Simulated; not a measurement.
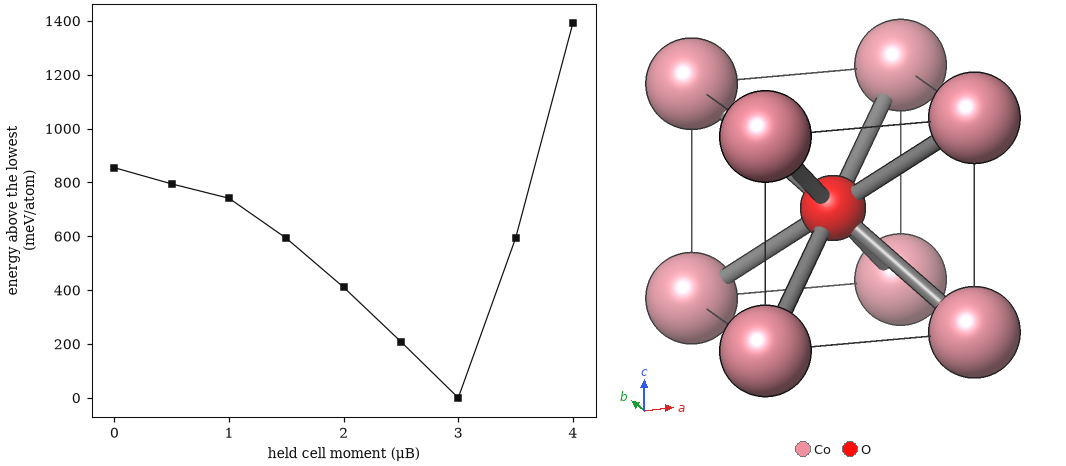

The picture above shows the energy above the lowest against held cell moment for CoO, space group Pm-3m (No. 221) (cell built by us, not taken from a database). The conventional cell is drawn beside the plot.

Structure:
```
Co O
1.0
     2.61269    0.00000    0.00000
     0.00000    2.61269    0.00000
     0.00000    0.00000    2.61269
Co O
1 1
Direct
  0.00000 0.00000 0.00000
  0.50000 0.50000 0.50000
```

Method: fixed-spin-moment curve at fixed atoms: the total collinear moment of the cell is held, energies count from the lowest point of the curve, pressure is positive in compression; plane-wave DFT of a periodic cell. Level: r2SCAN, collinear spin.

cell charge 0 e; exact exchange fraction 0; potentials PAW default; wave cutoff 500 eV; k mesh 10x10x10; k shift none; occupation rule Gaussian; occupation width 0.02 eV.

From this curve and the settings, what does the calculation give for the pressure and largest site moment at the same points?

The pressure rises from −21.1 GPa at held cell moment 0.0 μB to 27.2 GPa at 4.0 μB, and changes sign near 3.0 μB. The largest site moment rises from 0.000 μB at held cell moment 0.0 μB to 3.036 μB at 4.0 μB.

```
held cell moment (μB)  pressure (GPa)  largest site moment (μB)
                  0.0           -21.1                     0.000
                  0.5           -19.5                     0.530
                  1.0           -19.2                     0.988
                  1.5           -11.8                     1.506
                  2.0            -8.0                     1.912
                  2.5            -3.7                     2.274
                  3.0             0.0                     2.583
                  3.5            13.3                     2.799
                  4.0            27.2                     3.036
```

Caveats: one run started without moments; not tested for a lower state.

Timing: 9 timed runs behind this (r2SCAN single point; inputs of 2 atoms) needed 3.6 to 41 s of wall time each (median 11 s), on one thread of Arm Neoverse V1. Launch command: `dft run input.yaml --threads 1 --pin off --max-ram 2560MiB --backend cpu --events-out ev --progress --plain --runs-dir out`. The hosts were shared, so the times are rough. The program was a development build.
